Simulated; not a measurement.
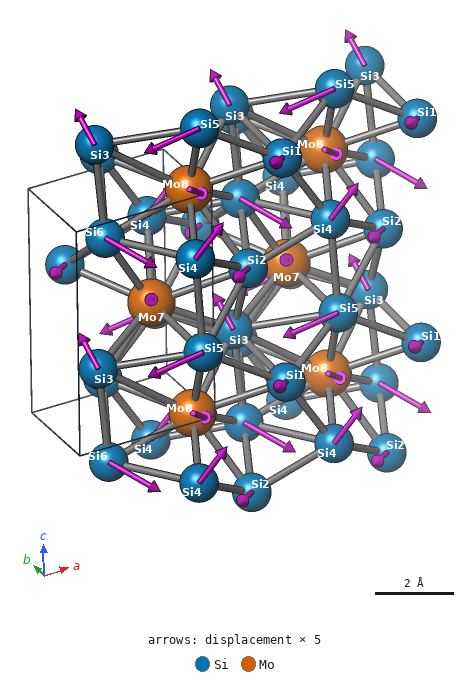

A relaxation of crystalline Si₃Mo (a generated structure, set up in P1) (coarse preliminary run). The starting structure is drawn; purple arrows show the displacements (the part carried along by the change of the cell is left out), magnified 5 times.

A ball-and-stick model of the cell of the calculation, repeated 2 × 1 × 1 with one cell outlined, seen slightly off an axis.

All numbers below come from DFT PBE, scalar-relativistic, plane waves, PAW. Set-up: plane-wave cutoff 420 eV; k-point mesh 4 × 4 × 4; occupations gaussian; smearing width 0.1 eV; no spin polarisation; cell and atoms relaxed; force threshold 0.04 eV/Å; at most 70 steps.

Q: Which element moves most?

A: Silicon: up to 0.33 Å, against 0.22 Å for molybdenum.

Q: What did the optimiser do to the structure, and how much energy did it gain?

A: The atom that moves furthest relative to the cell is Si5 (0.33 Å along [−3 3 −1]). Largest moves by element: Si 0.33 Å, Mo 0.22 Å. Cell: a 4.635 → 4.628 Å (−0.2 %), b 4.685 → 4.628 Å (−1.2 %), c 5.865 → 5.938 Å (+1.2 %), α 86.5° → 90.0°, β 85.1° → 89.9°, γ 64.0° → 65.9°. Volume +1.8 %. Near-neighbour distances that change, for instance: Si3–Mo8 3.169 → 3.608 Å, Si4–Si5 2.624 → 3.042 Å, Si3–Si6 2.626 → 3.040 Å, Si3–Si6 (another image) 3.366 → 3.056 Å. Within 0.06 Å the space group is P1 at the start and Cmc2_1 at the end; at a tighter tolerance it can be lower. Over 4 accepted moves (6 points after the start) the energy falls by 72.7 meV per atom. The largest force component goes from 1.2 to 0.032 eV/Å. The pressure goes from 0.93 to −0.17 GPa. The line search rejected the trial step at point 4 of the run, counted from 0. At 1 point the geometry stayed and the basis and grid were re-selected for the new cell (energy shift of 0.1 meV per atom at most each time). Cost: 85 s on 1 thread of Intel(R) Xeon(R) Processor @ 2.70GHz (shared host), peak memory 0.43 GiB.
